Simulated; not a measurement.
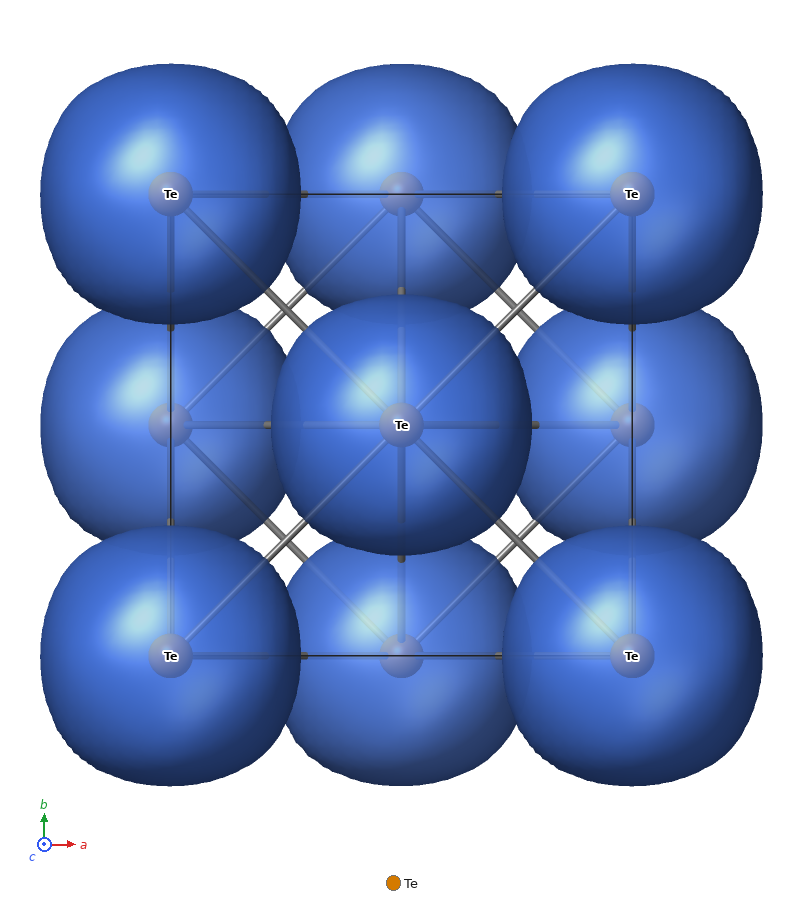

Te. Isosurface of the valence electron density at 0.2 e/Å³ (blue), seen along the c axis. Sticks mark near contacts.

Space group Fm-3m; set up as Te, fcc; a generated structure, not necessarily the stable one.

Level of theory: DFT, RPBE, plane waves (420 eV) with PAW, scalar-relativistic.

The calculation's input:

```
crystal:
  lattice:
    - [0.0, 2.4403005209, 2.4403005209]
    - [2.4403005209, 0.0, 2.4403005209]
    - [2.4403005209, 2.4403005209, 0.0]
  atoms:
    - { symbol: Te, position: [0.0, 0.0, 0.0] }
hamiltonian:
  xc: rpbe
  pseudopotentials:
    kind: paw
    paw:
      Te: "pseudopotentials/Te.paw"
basis:
  ecutwfc: 420
  fft_grid_basis: typed
kpoints:
  mp_grid: { grid: [18, 18, 18], shift: [0, 0, 0] }
magnetization:
  spin_polarized: false
scf:
  occupations: { method: fermi_dirac, width: 0.1 }
output:
  write_density: true
  write_potential: true
  elf: true
  volumetric_format: npy
```

Below, planes, directions and counts refer to the conventional cell (a = 4.88 Å, b = 4.88 Å, c = 4.88 Å, α = 90.00°, β = 90.00°, γ = 90.00°).

> How is the density connected at this value?

At this value the density breaks into separate islands; it holds about 85 % of the electrons treated as valence. It bridges none of the near contacts. It is pinched off along the shortest Te–Te (3.45 Å) contacts. On the grid the lowest density along these lines, outside the cores, is 0.15 e/Å³ (Te–Te, 3.45 Å).

> Metal or insulator at this level of theory?

It has no gap at the Fermi level at this level of theory.

Time and hardware: the run behind this took 1.8 s of wall time on 2 threads of Intel Xeon Platinum 8375C (Ice Lake). The host was shared with other jobs. The program was a development build.
